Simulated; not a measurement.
**Run report: LaCu2, density-of-states calculation (part 1 of 2)**

- system: LaCu2 (P6/mmm, 3 atoms in the cell)
- method: DFT PBE+U by linear response, scalar-relativistic, plane waves, PAW, no spin polarisation

It belongs to a series of runs on one base structure; here: U by linear-response.

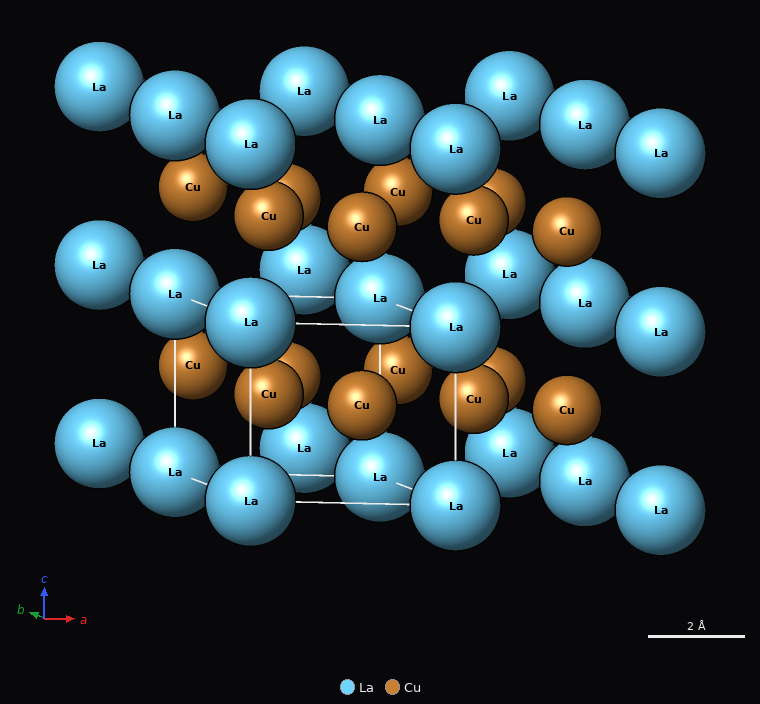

Fig. 1: The structure (spheres-only view of the cell of the calculation, repeated 2 × 2 × 2, seen slightly off an axis).

Key numbers

| quantity | value |
| --- | --- |
| outcome | converged |
| space group (tolerance 0.01 Å) | P6/mmm (191) |
| electrons treated | 49 |
| free energy | −19500.9137 eV |
| Fermi energy | 12.806 eV |
| gap on the k-point mesh | none (metallic) |
| pressure | 1.21 GPa |
| largest force (length of the vector) | under 0.001 eV/Å |
| hardware | 4 threads of Arm Neoverse V1, 24 GiB of memory available, shared host |
| wall time | 24 s (CPU time 91 s) |
| peak memory | 0.57 GiB |

Remarks

Warnings of the run: the SCF threshold is looser than advised for the printed stress.

Input file
```yaml
crystal:
  lattice:
    - [4.3555451644, 1.0e-10, 0.0]
    - [-2.1777725823, 3.7720127597, 0.0]
    - [0.0, 0.0, 3.7903431921]
  atoms:
    - { symbol: La, position: [0.0, 0.0, 0.0] }
    - { symbol: Cu, position: [0.3333333333, 0.6666666667, 0.5] }
    - { symbol: Cu, position: [0.6666666667, 0.3333333333, 0.5] }
basis:
  ecutwfc: 420
  ecutrho_ratio: 4
kpoints:
  mp_grid: { grid: [6, 6, 6] }
hamiltonian:
  xc: pbe
  hubbard:
    sites: [{ species: La, l: f, u_eff: linear-response }]
    lr: { qmesh: [2, 2, 2] }
scf:
  occupations: { method: gaussian, width: 0.05 }
output:
  forces: true
  stress: true
  eigenvalues: true
  populations: true
  hubbard: { sites: [{ species: La, l: f }] }
  dos: { projected: true, de: 0.02 }
  write_density: true
  write_potential: true
  elf: true
  volumetric_format: npy
```

Launched with:
```bash
dft run input.yaml --threads 4 --pin off --max-ram 6144MiB --backend cpu --events-out ev --progress --plain --runs-dir out
```

Output
```
Warning: output.stress: scf.convergence.dr2_threshold = 1e-7 eV (the SCF's general default) is looser than the 3e-10 eV advised for a printed stress (1e-10 eV for each atom of the cell: 3). What an SCF threshold leaves in a stress goes as its square root, and in the free energy as the threshold itself, and one threshold admits the most on a small cell: of the crystals measured, under no hybrid functional and no lock of the moments, on runs that ended without the residual-converged pass, on stresses that held no estimate of that error, the worst erred by over 100 MPa in a component at 1e-7 eV an atom and by under 5 at 1e-10. Set scf.convergence.dr2_threshold to 3e-10 eV or tighter. The threshold is an SCF's pass mark: one that does not reach it within its budget of iterations ends unconverged, or closes short of it on a stop that the run arms, and scf.convergence.dr2_threshold's page says what that costs each kind of run
La: projections on atomic orbitals take those of the free atom [Kr 4d10] 4f0 5s2 5p6 5d1 6s2, of charge +0.00 (hamiltonian.pseudopotentials.projection_atoms); the dataset's partial waves leave at most 1.9e-5 of an orbital's norm unspanned inside its sphere
Cu: projections on atomic orbitals take those of the free atom [Ne] 3s2 3p6 3d10 4s1, of charge +0.00 (hamiltonian.pseudopotentials.projection_atoms); the dataset's partial waves leave at most 2.0e-6 of an orbital's norm unspanned inside its sphere
Engine: dft, aarch64-unknown-linux-gnu
Pseudopotentials: kind: paw
Pseudopotential: La, paw, valence charge 11, recommended cutoff 420 eV (normal), La.paw
Pseudopotential: Cu, paw, valence charge 19, recommended cutoff 420 eV (normal), Cu.paw
Functional definition: PBE
  parameter kappa = 0.804
  parameter beta = 0.06672455060314922
  exchange = pbe_x(kappa = kappa, mu = beta*pi^2/3)
  correlation = pbe_c(beta = beta)
davidson cushion auto → on  (block headroom 5 < Hubbard manifold empty extent 7; pin scf.eigensolver.cushion to override)
LR-U cycle 1: input U_eff = [0.000] eV
Crystal: 3 atoms, lattice volume = 62.272 Å³
Basis set: ecut = 420 eV, 1207 PW (Γ), exchange–correlation on 60×60×54 points (8 copies of the dense FFT grid, shifted against one another)
Bands: 30, of which v1, the nominal top of the filled ones, is band 25 counted from 1 (24 counted from 0)
Symmetry: 24 space group operations
Space group: P6/mmm (ITA 191), of the structure as read, at distance tolerance 4.0e-5 Å
k-points: 28 of 216
Non-local potential: La, projectors of the file, l = 0: 3, l = 1: 2, l = 2: 2, l = 3: 3
Non-local potential: Cu, projectors of the file, l = 0: 3, l = 1: 2, l = 2: 3, l = 3: 1
PAW form: soft (Blöchl's): semilocal exchange-correlation on the pseudo side does not see the compensation charge
PAW one-centre angular grid: La, 590 points (default); XC on 64 Gauss nodes
PAW one-centre angular grid: Cu, 590 points (default); XC on 64 Gauss nodes
Initial density: superposition of atomic densities (chi_scale 0.1, normalization cell, long waves kept (reshape's long-wave potential 0.00 eV rms))
Initial wavefunctions: pseudopotential atomic-orbital guess
Functional: x = pbe(κ = 0.804, μ = 0.2195149727645171), c = pbe(β = 0.06672455060314922)
SCF iter   1: F=—  HF=-19521.983346 eV  |F-HF|=—  |Δ(HF+E_count)|=         —  Δρ=1.45e0  dr2=1.48e3  ethr=1.00e-1  ⟨swp⟩=3.6  Hψ=2365  notcnv=0
preconditioner: auto → Kerker (q_TF=auto, 2.621 Å⁻¹)  [metal: Δε(μ)=0.004 eV  Ē_g=5.058 eV  σ=0.050 eV  W_gap=0.04  n_scr=20 (ndim 8)  ℏωp=26.2 eV  f_vac=0.000  D(μ)=21.68/eV (n_scr^D=524)]
SCF iter   2: F=—  HF=-19700.722072 eV  |F-HF|=—  |Δ(HF+E_count)|=    1.79e2  Δρ=9.44e-1  dr2=3.38e2  ethr=1.00e-1  ⟨swp⟩=5.5  Hψ=3331  notcnv=0
preconditioner: auto → Resta (q_TF=auto, 2.621 Å⁻¹)  ε∞=3.8  [insulator: Δε(μ)=0.065 eV  Ē_g=9.265 eV  σ=0.050 eV  W_gap=0.55  n_scr=20 (ndim 8)  ℏωp=15.6 eV  f_vac=0.000  D(μ)=3.25/eV (n_scr^D=26)  ε∞_Penn≈3.8]
SCF iter   3: F=—  HF=-19549.018401 eV  |F-HF|=—  |Δ(HF+E_count)|=    1.52e2  Δρ=5.18e-1  dr2=1.35e2  ethr=1.00e-1  ⟨swp⟩=4.0  Hψ=2809  notcnv=0
SCF iter   4: F=—  HF=-19520.348235 eV  |F-HF|=—  |Δ(HF+E_count)|=    2.87e1  Δρ=2.90e-1  dr2=5.54e1  ethr=1.00e-1  ⟨swp⟩=3.0  Hψ=2136  notcnv=0
SCF iter   5: F=—  HF=-19510.782263 eV  |F-HF|=—  |Δ(HF+E_count)|=    9.57e0  Δρ=2.22e-1  dr2=3.00e1  ethr=1.00e-1  ⟨swp⟩=3.1  Hψ=1922  notcnv=0  defer=1
SCF iter   6: F=—  HF=-19506.854036 eV  |F-HF|=—  |Δ(HF+E_count)|=    3.93e0  Δρ=1.57e-1  dr2=1.77e1  ethr=6.13e-2  ⟨swp⟩=2.1  Hψ=1851  notcnv=0  defer=2
SCF iter   7: F=—  HF=-19505.232508 eV  |F-HF|=—  |Δ(HF+E_count)|=    1.62e0  Δρ=1.26e-1  dr2=1.22e1  ethr=3.61e-2  ⟨swp⟩=2.9  Hψ=1882  notcnv=0  defer=5
SCF iter   8: F=—  HF=-19504.768516 eV  |F-HF|=—  |Δ(HF+E_count)|=   4.64e-1  Δρ=1.20e-1  dr2=1.10e1  ethr=2.50e-2  ⟨swp⟩=2.3  Hψ=1858  notcnv=0
SCF iter   9: F=—  HF=-19502.570747 eV  |F-HF|=—  |Δ(HF+E_count)|=    2.20e0  Δρ=8.83e-2  dr2=5.27e0  ethr=2.25e-2  ⟨swp⟩=3.7  Hψ=1994  notcnv=0  defer=18
SCF iter  10: F=—  HF=-19501.723279 eV  |F-HF|=—  |Δ(HF+E_count)|=   8.47e-1  Δρ=7.26e-2  dr2=2.73e0  ethr=1.07e-2  ⟨swp⟩=4.6  Hψ=2028  notcnv=0  defer=18
SCF iter  11: F=—  HF=-19501.272868 eV  |F-HF|=—  |Δ(HF+E_count)|=   4.50e-1  Δρ=4.08e-2  dr2=1.06e0  ethr=5.56e-3  ⟨swp⟩=5.7  Hψ=2589  notcnv=0  defer=15
SCF iter  12: F=—  HF=-19501.145378 eV  |F-HF|=—  |Δ(HF+E_count)|=   1.27e-1  Δρ=1.73e-2  dr2=1.83e-1  ethr=2.17e-3  ⟨swp⟩=2.8  Hψ=1877  notcnv=0  defer=3
SCF iter  13: F=—  HF=-19501.137683 eV  |F-HF|=—  |Δ(HF+E_count)|=   7.70e-3  Δρ=1.21e-2  dr2=8.80e-2  ethr=3.74e-4  ⟨swp⟩=4.2  Hψ=2005  notcnv=0  defer=14
iter 14 solved again at ethr=4.43e-6 eV; its pass at ethr=1.80e-4 eV (dr2=2.17e-3 eV) is discarded
SCF iter  14: F=—  HF=-19501.125614 eV  |F-HF|=—  |Δ(HF+E_count)|=   1.21e-2  Δρ=1.41e-3  dr2=1.51e-3  ethr=4.43e-6  ⟨swp⟩=4.8  Hψ=4399  notcnv=0  defer=4
eigensolver tolerance schedule: the retry pair's looser diagonalisation over-reported the residual by 0.43 of it (diagonalisation noise at 0.45 of the residual, at the tolerance the schedule requests for it); recorded, not acted on — ethr = c·dr2/N_el stays at c = 1.0e-1
SCF iter  15: F=—  HF=-19501.125239 eV  |F-HF|=—  |Δ(HF+E_count)|=   3.76e-4  Δρ=3.04e-4  dr2=8.54e-5  ethr=3.08e-6  ⟨swp⟩=4.0  Hψ=2189  notcnv=0
SCF iter  16: F=—  HF=-19501.125231 eV  |F-HF|=—  |Δ(HF+E_count)|=   7.85e-6  Δρ=2.76e-4  dr2=5.62e-5  ethr=1.74e-7  ⟨swp⟩=3.9  Hψ=2058  notcnv=0
SCF iter  17: F=—  HF=-19501.125218 eV  |F-HF|=—  |Δ(HF+E_count)|=   1.29e-5  Δρ=1.05e-4  dr2=7.82e-6  ethr=1.15e-7  ⟨swp⟩=2.1  Hψ=1697  notcnv=0
SCF iter  18: F=—  HF=-19501.125217 eV  |F-HF|=—  |Δ(HF+E_count)|=   7.82e-7  Δρ=1.28e-5  dr2=8.24e-8  ethr=1.60e-8  ⟨swp⟩=3.9  Hψ=2061  notcnv=0
SCF iter  19: F=—  HF=-19501.125217 eV  |F-HF|=—  |Δ(HF+E_count)|=   2.42e-8  Δρ=6.29e-6  dr2=2.97e-8  ethr=1.68e-10  ⟨swp⟩=4.2  Hψ=2499  notcnv=0
SCF iter  20: F=—  HF=-19501.125217 eV  |F-HF|=—  |Δ(HF+E_count)|=   5.94e-9  Δρ=1.13e-6  dr2=6.13e-10  ethr=6.07e-11  ⟨swp⟩=3.0  Hψ=1749  notcnv=0
SCF iter  21: F=—  HF=-19501.125217 eV  |F-HF|=—  |Δ(HF+E_count)|=  1.06e-10  Δρ=2.41e-7  dr2=5.39e-11  ethr=2.02e-12 (applied; sched 1.25e-12)  ⟨swp⟩=4.2  Hψ=2359  notcnv=0
SCF iter  22: F=-19501.125217 eV  HF=-19501.125217 eV  |F-HF|=1.09e-11  |Δ(HF+E_count)|=  3.64e-12  Δρ=6.95e-8  dr2=4.29e-12  ethr=1.37e-12 (applied; sched 1.00e-12)  ⟨swp⟩=2.0  Hψ=1691  notcnv=0
SCF 1 converged in 22 iterations: F = -19501.125217 eV  dr2 = 4.29e-12
  greatest PAW one-centre occupation: 1.000 electrons in one spin orbital (limit 2), on the Cu atom at site 2 (counted from 0), in its partial waves of l = 0
LR-U reference ψ shed before the perturbed-orbit SCFs — 0.02 GiB of wavefunction and exchange-operator storage released
NSCF: frozen V_eff on 28 k-points
NSCF: frozen V_eff on 104 k-points
DFPT response loops at q = (0, -0.5, 0) (fractional): preconditioner auto → Kerker (q_TF=auto, 2.621 Å⁻¹) (partly filled bands, converged f_vac=0.000); β = 1.00, the filter's whole step (`scf.mixing.beta` (0.50) is not read by the response loops under this deck's `scf.mixing.preconditioner`; to damp them name `kerker` or `kerker_dos`, under which they read `scf.mixing.beta`, and type it under 1.00, their step now; both keys bind the ground state too); Broyden in place of MSR1
NSCF: frozen V_eff on 104 k-points
DFPT response loops at q = (0, -0.5, -0.5) (fractional): mixed as the last ones told, above
NSCF: frozen V_eff on 28 k-points
DFPT response loops at q = (0, 0, 0) (fractional): mixed as the last ones told, above
NSCF: frozen V_eff on 56 k-points
DFPT response loops at q = (0, 0, -0.5) (fractional): mixed as the last ones told, above
LR-U cycle 1: largest |computed − input| of the U and V asked for = 3.1550 eV
LR-U result after 1 cycle(s), on the 2×2×2 q mesh at shift [0, 0, 0]:
  orbit [0]: n₀ = 0.1827, χ₀ = -0.1072 eV⁻¹, χ = -0.0801 eV⁻¹, U = 3.155 eV (written back: yes)
  q = [0.0000, 0.0000, 0.0000], weight 0.1250: sites [0] shifted on 28 pairs of k-points with 30 bands, 8 passes, the loops' stops and last bands leave some 1.5e-5 eV⁻¹ in χ
  q = [0.0000, 0.0000, -0.5000], weight 0.1250: sites [0] shifted on 28 pairs of k-points with 30 bands, 4 passes, the loops' stops and last bands leave some 2.9e-5 eV⁻¹ in χ
  q = [0.0000, -0.5000, 0.0000], weight 0.3750: sites [0] shifted on 52 pairs of k-points with 30 bands, 5 passes, the loops' stops and last bands leave some 2.6e-5 eV⁻¹ in χ
  q = [0.0000, -0.5000, -0.5000], weight 0.3750: sites [0] shifted on 52 pairs of k-points with 30 bands, 4 passes, the loops' stops and last bands leave some 2.7e-5 eV⁻¹ in χ
```
